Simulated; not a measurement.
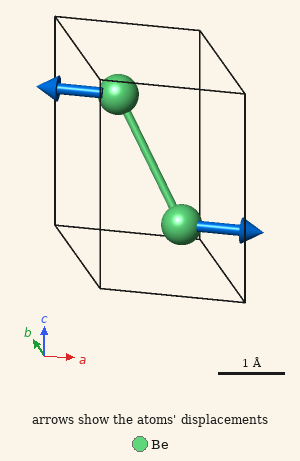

One vibrational mode of a crystal of Be (a generated structure) at the zone centre. The blue arrows are the displacements of the atoms (eigenvector over the root of the mass), of arbitrary overall length and sign. Style: ball-and-stick. Shown: the cell of the calculation, from a free direction.

Computed with an electronic-structure code, DFT PBE, scalar-relativistic, plane waves, PAW.

The input:
```yaml
crystal:
  lattice:
    - [2.2640122671, 0.0, 0.0]
    - [-1.1320061335, 1.9606921378, 0.0]
    - [0.0, 0.0, 3.5634133102]
  atoms:
    - { symbol: Be, position: [0.3333333333, 0.6666666667, 0.75] }
    - { symbol: Be, position: [0.6666666667, 0.3333333333, 0.25] }
basis:
  ecutwfc: 420
kpoints:
  mp_grid: { grid: [30, 30, 16] }
hamiltonian:
  xc: pbe
scf:
  occupations: { method: fermi_dirac, width: 0.15 }
output:
  eigenvalues: true
phonons:
  method: dfpt
  eigenvectors: true
```

Run as
```bash
dft run input.yaml --threads 1 --pin off --max-ram 2560MiB --backend cpu --events-out ev --progress --plain --runs-dir out
```

The frequencies depend somewhat on the k-mesh and the smearing.

### Give the symmetry, activity and frequency of this mode.

This is the E₂g mode (doubly degenerate; one member of the set is drawn) at 467 cm⁻¹, the lowest optical level, Raman-active by symmetry. All motion is along a; atoms of one kind move against one another, with no net shift of their sublattice.

The PBE phonon run behind this took 83 s of wall time on one thread of Intel Xeon at 2.5 GHz (Skylake/Cascade Lake), with a peak memory of 0.95 GiB. The host was shared, so the time is rough. The program was a development build.
